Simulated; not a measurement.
System: KTaO₃, space group Pm-3m (No. 221) (cell built by us, not taken from a database).

Input file:
```
crystal:
  lattice:
    - [3.985315068, 0.0, 0.0]
    - [0.0, 3.985315068, 0.0]
    - [0.0, 0.0, 3.985315068]
  atoms:
    - { symbol: K, position: [0.0, 0.0, 0.0] }
    - { symbol: Ta, position: [0.5, 0.5, 0.5] }
    - { symbol: O, position: [0.5, 0.5, 0.0] }
    - { symbol: O, position: [0.5, 0.0, 0.5] }
    - { symbol: O, position: [0.0, 0.5, 0.5] }
kpoints:
  mp_grid: { grid: [6, 6, 6] }
hamiltonian:
  xc: pbesol
scf:
  occupations: { method: fixed }
phonons:
  method: dfpt
  dielectric: true
  qpoints: [[0, 0, 0]]
  rigid_motions: translations
```

Launched with:
```bash
dft run input.yaml --threads 4 --pin off --max-ram 7372MiB --backend cpu --events-out ev --progress --plain --runs-dir out
```

Computed with an electronic-structure code: perturbation theory at the zone centre of a relaxed insulator, optical modes (intensities summed over a level), dielectric tensors and Born charges, a negative frequency is imaginary, spin-unpolarised plane waves. Level: PBEsol.

- periodic directions: 3
- potentials: PAW
- wave cutoff: 420 eV
- k mesh: 6×6×6

What does the calculation give for the infrared spectrum of the zone-centre phonons?

The strongest infrared line is at 41.4 cm⁻¹, followed by 527.4 (49 % of it) and 179.1 (10 % of it).

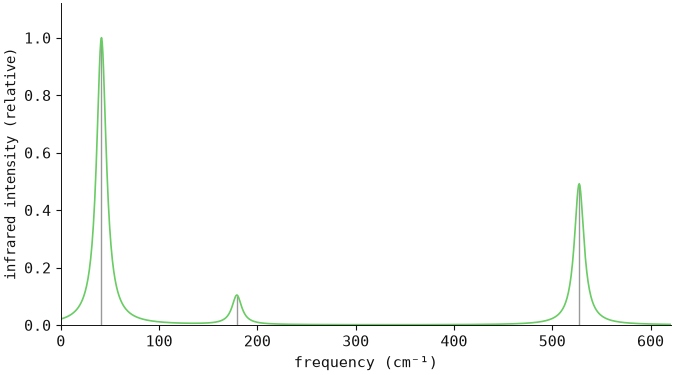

Lines are broadened by Lorentzians of 12 cm⁻¹ full width; the spectrum is scaled to its strongest line. These are zero-field (TO) frequencies; inactive modes don't show.

Limits of the calculation: response not fully shown to be converged on the k mesh.

The PBEsol phonon run behind this took 32 s of wall time on 4 threads of Arm Neoverse V1, with a peak memory of 0.79 GiB. The host was shared with other jobs. The program was a development build.
